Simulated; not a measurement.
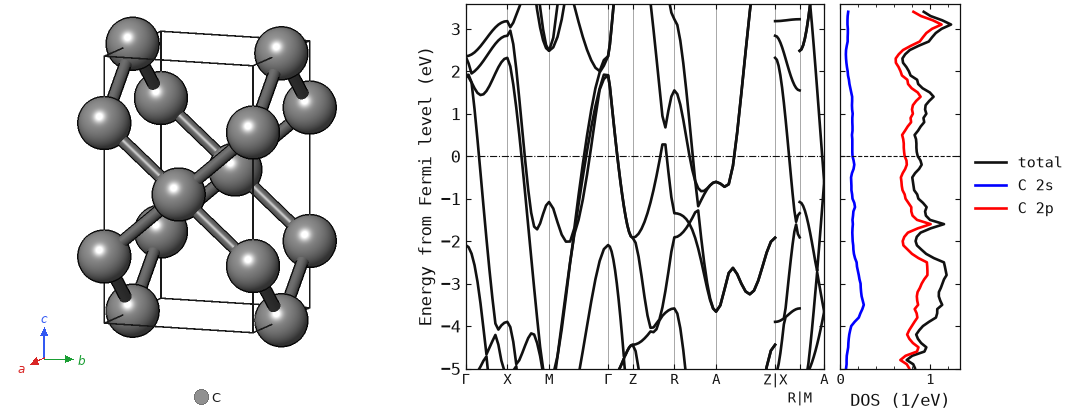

Band structure and density of states, beside the structure. Energies are counted from the Fermi level. The partial curves are projected on Löwdin-orthogonalised atomic shells.

The material is C, space group P4_2/mmc, 4 atoms in the cell.

Level of theory: DFT PBE, scalar-relativistic, plane waves, PAW, no spin polarisation, 18×18×12 k mesh, 420 eV cutoff.

Is there a gap at the Fermi level?

A metal: 4 bands cross the Fermi level along this path.

On which lines of the path do bands cross the Fermi level?

Bands cross the Fermi level on every line of the path.

Which levels at X lie nearest to the Fermi level?

At X the nearest levels lie 3.90 eV below and 2.32 eV above the Fermi level.

What is the density of states at the Fermi level?

The density of states at the Fermi level is about 0.87 per eV and cell (mean within 0.25 eV), or 0.22 per atom.

The structure is an invented one, so it need not be a known or stable phase.

Time and hardware: the PBE single point behind this (4 atoms in its input) took 35 s (wall time) on one thread of Intel Xeon 6975P-C (Granite Rapids), with a peak memory of 0.47 GiB. The host was shared with other jobs. The program was a development build.
